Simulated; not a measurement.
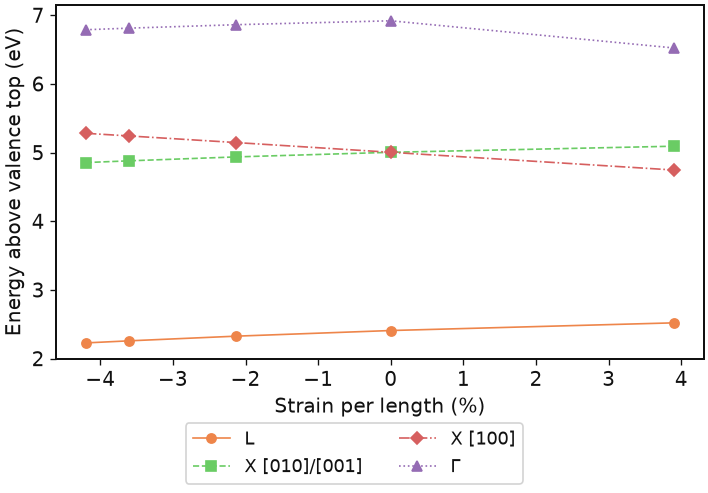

Lowest conduction level at each named k point, counted from the valence-band top at L.

System: rocksalt TlCl, space group Fm-3m, 2 atoms in the primitive cell, relaxed with r2SCAN; unstrained, cubic a = 6.433 Å. The cell is strained along x with the other two lengths held; symmetry fixes the atoms. Points keep the names of the unstrained cell; those that the strain makes unlike carry their directions on the cubic axes x, y, z. Level of theory: PBE, built-in PAW set, no spin polarisation, no spin-orbit coupling, 8×8×8 k mesh, 420 eV cutoff.

How does the strain split the X points of the conduction band?

Answer. Unstrained, the X points are equivalent. At −4.2 % the lowest conduction level is 4.85 eV at X [010]/[001] and 5.28 eV at X [100] above the valence top, a splitting of 0.43 eV, or 101 meV for each 1 % of strain on average.

Which of these conduction levels is lowest, and does that change?

Answer. The lowest is the one at L, over the whole range, so among these points the gap stays direct.

The values:
| strain | L (eV) | X [010]/[001] (eV) | X [100] (eV) | Γ (eV) |
| --- | --- | --- | --- | --- |
| −4.2 % | 2.23 | 4.85 | 5.28 | 6.79 |
| −3.61 % | 2.26 | 4.88 | 5.24 | 6.81 |
| −2.13 % | 2.33 | 4.94 | 5.15 | 6.86 |
| 0 % | 2.41 | 5.00 | 5.00 | 6.92 |
| +3.9 % | 2.52 | 5.09 | 4.75 | 6.52 |

Spin-orbit coupling is left out, which matters for Tl. The usual form of TlCl is CsCl-type.

Timing: 5 timed runs behind this (PBE single point; inputs of 2 atoms) took 0.94 to 7.9 s of wall time each (median 1.1 s), on 2 to 4 threads (processor not recorded). Launch command of the longest: `dft run input.yaml --threads 4 --pin off --max-ram 3686MiB --backend cpu --events-out ev --progress --plain --runs-dir out`. The program was a development build.
